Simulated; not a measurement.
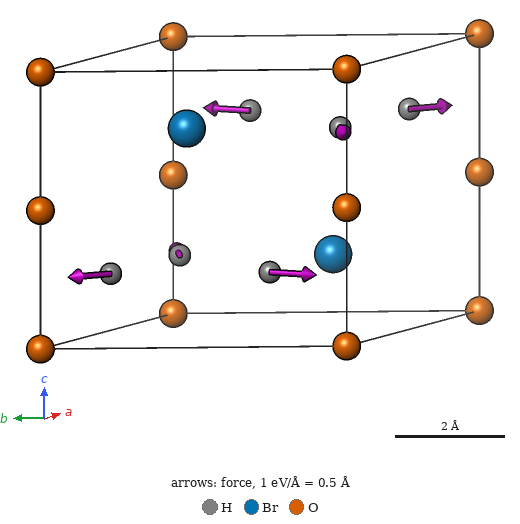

Starting geometry of crystalline H₃BrO (built on the Cs3BrO-194 type type) with the computed forces as purple arrows. Style: ball-and-stick. Shown: the cell of the calculation, from a free direction.

Theory: DFT, PBEsol, plane waves, PAW. (plane-wave cutoff 420 eV; k-point mesh 6 × 6 × 4; occupations fermi dirac; smearing width 0.03 eV; no spin polarisation; cell and atoms relaxed; force threshold 0.01 eV/Å; at most 120 steps)

> Is this structure relaxed? If not, where do the atoms go?

It isn't relaxed: the largest force vector, on H atoms, is 1.94 eV/Å. The atoms end up moving mostly along the starting forces (cosine between the two patterns 1.00). After 9 accepted moves (11 points after the start) the energy has fallen by 1004 meV per atom. The largest force component goes from 1.9 to 0.00032 eV/Å. The pressure goes from −16.47 to 0.00 GPa. The SCF was repeated twice at an unchanged geometry on a basis and grid sized afresh for the cell, which shifted the energy by 2.2 meV per atom at most. The largest moves relative to the cell, 0.57 Å, are those of H atoms. Br and O stay in place. The volume changes by −30.5 %, with a = b 5.637 → 5.104 Å (−9.5 %), c 5.125 → 4.342 Å (−15.3 %). Among the contacts that change: H–O 2.022 → 1.377 Å. The space group stays P6_3/mmc (No. 194).

Run time: the PBEsol relaxation behind this (10 atoms in its input) took 13 s on 4 threads of Arm Neoverse V1, with a peak memory of 0.45 GiB. The command was `dft run input.yaml --threads 4 --pin off --max-ram 4608MiB --backend cpu --events-out ev --progress --plain --runs-dir out`. The host was shared, and the program was a development build.
